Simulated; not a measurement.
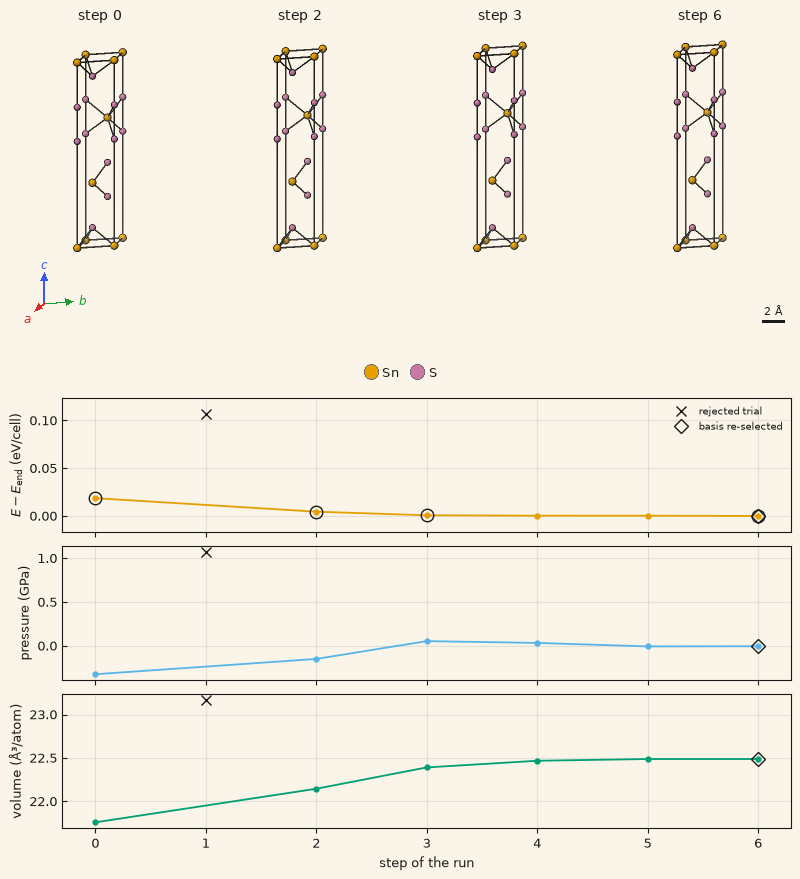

Frames of a relaxation of solid SnS2 (built on the 3R (MoS2) bulk type), marked on the history of the run. A ball-and-stick model of the conventional cell (3 times the calculation's cell), seen slightly off an axis. Lengths and directions refer to the drawn axes.

Level of theory: DFT, r2SCAN+rVV10, plane waves, PAW. (plane-wave cutoff 500 eV; k-point mesh 8 × 8 × 8; occupations fermi dirac; smearing width 0.02 eV; no spin polarisation; cell and atoms relaxed; force threshold 0.005 eV/Å)

### Describe the path.

The largest move relative to the cell is that of an S atom, 0.080 Å along +c. Largest moves by element: S 0.080 Å, Sn 0.002 Å. The volume changes by +3.4 %, with a = b 3.594 → 3.579 Å (−0.4 %), c 17.505 → 18.243 Å (+4.2 %). Among the contacts that change: S–Sn 2.629 → 2.614 Å. The space group stays R3m (No. 160). Over 4 accepted moves (6 points after the start) the energy falls by 18.6 meV per cell of the calculation. Largest force component: 0.28 eV/Å at the start, 0.0036 eV/Å at the end. The pressure goes from −0.32 to −0.01 GPa. The line search rejected the trial step at point 1 of the run, counted from 0. The SCF was repeated once at an unchanged geometry on a basis and grid sized afresh for the cell, which shifted the energy by 0.3 meV per cell of the calculation at most. Energy changes below include the shifts from bases selected anew. From step 0 to 2: S atoms move most (0.04 Å), volume +1.8 %, energy −14.2 meV per cell of the calculation. From step 2 to 3: S atoms move most (0.03 Å), volume +1.1 %, energy −3.8 meV per cell of the calculation. From step 3 to 6: volume +0.4 %, energy −0.7 meV per cell of the calculation.

| step | E − E(0), meV/atom | largest force component, eV/Å | pressure, GPa | volume, Å³/atom | note |
| --- | --- | --- | --- | --- | --- |
| 0 | 0.00 | 0.2762 | -0.32 | 21.758 |  |
| 1 | 29.37 | 1.2423 | 1.07 | 23.166 | rejected |
| 2 | -4.72 | 0.0524 | -0.15 | 22.145 |  |
| 3 | -5.97 | 0.0421 | 0.05 | 22.391 |  |
| 4 | -6.11 | 0.0145 | 0.03 | 22.467 |  |
| 5 | -6.11 | 0.0036 | -0.01 | 22.487 |  |
| 6 | -6.20 | 0.0036 | -0.01 | 22.487 | same geometry, new basis |

The r2SCAN+rVV10 relaxation behind this (3 atoms in its input) took 78 s (wall time) on 2 threads of Arm Neoverse V2, with a peak memory of 0.64 GiB. The command was `dft run input.yaml --threads 2 --pin off --max-ram 2211MiB --backend cpu --events-out ev --progress --plain --runs-dir out`. The host was shared, so the time is rough. The program was a development build.
